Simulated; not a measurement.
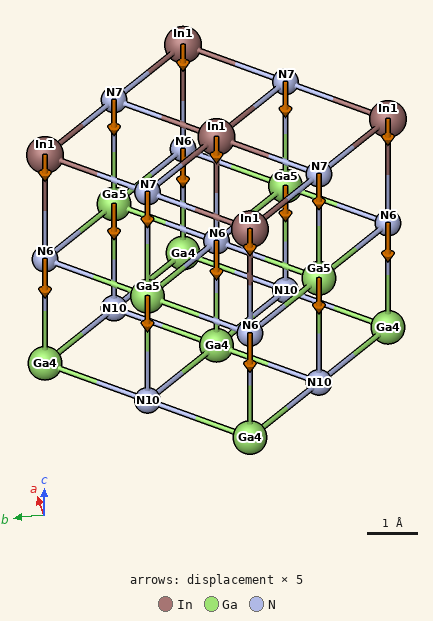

This is a relaxation of a crystal of In₂Ga₃N₅ (a generated structure, set up in I4/mmm) (coarse preliminary run). The starting structure is drawn; orange arrows show the displacements (the part carried along by the change of the cell is left out), 5 times their true length.

The picture is a ball-and-stick view of the atoms within 5.0 Å of the atom that moves most (axes of the conventional cell (2 times the calculation's cell)), seen from a free direction. Lengths and directions refer to the drawn axes.

Theory: DFT PBE, scalar-relativistic, plane waves, PAW. Set-up: plane-wave cutoff 420 eV; k-point mesh 6 × 6 × 6; occupations gaussian; smearing width 0.1 eV; no spin polarisation; cell and atoms relaxed; force threshold 0.04 eV/Å; at most 70 steps.

### What happened in the run?

The energy falls by 578 meV per atom in 7 accepted moves (9 points after the start). Largest force component: 0.33 eV/Å at the start, 0.0019 eV/Å at the end. Pressure: −25.76 GPa at the start and 0.00 GPa at the end. At 2 points the geometry stayed and the basis and grid were re-selected for the new cell (energy shift of 3.7 meV per atom at most each time). The largest moves relative to the cell, 0.19 Å, are those of N6 and N9. N6 goes along −c. Largest moves by element: N 0.19 Å, Ga 0.18 Å, In 0.13 Å. Cell: a = b 3.549 → 3.185 Å (−10.3 %), c 25.098 → 22.097 Å (−12.0 %). Volume −29.1 %. Near-neighbour distances that change, for instance: Ga4–N6 2.510 → 2.016 Å, Ga5–N10 2.510 → 2.032 Å, Ga5–N7 2.510 → 2.210 Å, Ga4–N10 2.510 → 2.252 Å. The space group stays I4/mmm (No. 139).

Run time: the PBE cell relaxation behind this (10 atoms in its input) took 56 s of wall time on 4 threads of Arm Neoverse V1, with a peak memory of 0.66 GiB. The command was `dft run input.yaml --threads 4 --pin off --max-ram 8192MiB --backend cpu --events-out ev --progress --plain --runs-dir out`. The host was shared, and the program was a development build.
